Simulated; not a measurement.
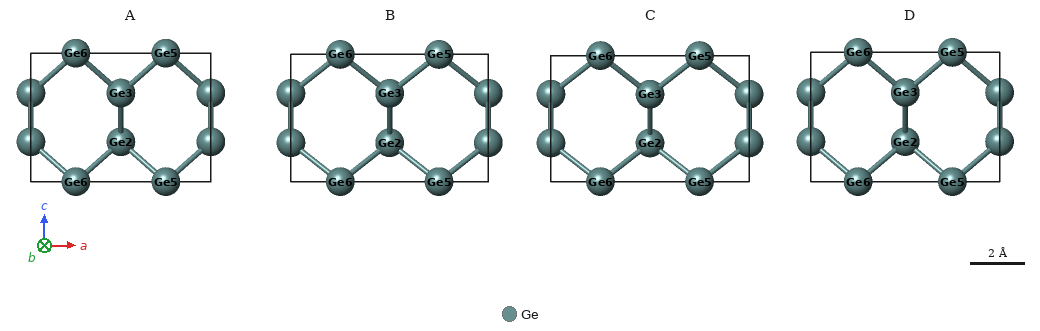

4 geometries from one relaxation of solid Ge (a generated structure, set up in Cmme) (coarse preliminary run), in shuffled order. Style: ball-and-stick. Shown: the conventional cell (2 times the calculation's cell), along the b axis. Lengths and directions refer to the drawn axes.

Computed with an electronic-structure code, DFT PBE, scalar-relativistic, plane waves, PAW. Set-up: plane-wave cutoff 420 eV; k-point mesh 4 × 4 × 4; occupations gaussian; smearing width 0.1 eV; no spin polarisation; cell and atoms relaxed; force threshold 0.04 eV/Å; at most 70 steps.

> Order the frames from highest to lowest energy.

A, D, B, C. They are steps 0, 1, 2, 7, at +147 meV per atom, +39.1 meV per atom, +5.3 meV per atom relative to the last. Over 4 accepted moves (7 points after the start) the energy falls by 147 meV per atom. Largest force component: 0.58 eV/Å at the start, 0.012 eV/Å at the end. The pressure goes from 11.51 to 0.01 GPa. The line search rejected the trial step at point 3 of the run, counted from 0. At 2 points the geometry stayed and the basis and grid were re-selected for the new cell (energy shift of 2.4 meV per atom at most each time). The largest moves relative to the cell, 0.025 Å, are those of Ge atoms. Cell: a 6.664 → 7.339 Å (+10.1 %), b 8.178 → 8.819 Å (+7.8 %), c 4.758 → 4.669 Å (−1.9 %). Volume +16.5 %. Near-neighbour distances that change, for instance: Ge–Ge 2.388 → 2.539 Å, Ge–Ge 2.383 → 2.508 Å, Ge–Ge 2.481 → 2.600 Å. Among the angles between lasting bonds that change: Ge–Ge–Ge 103.5° → 110.4°, Ge–Ge–Ge 88.7° → 94.0°, Ge–Ge–Ge 91.3° → 86.0°. The space group stays Cmme (No. 67). The run took 81 s on 1 thread of Arm Neoverse V1 (shared host), peak memory 0.43 GiB.
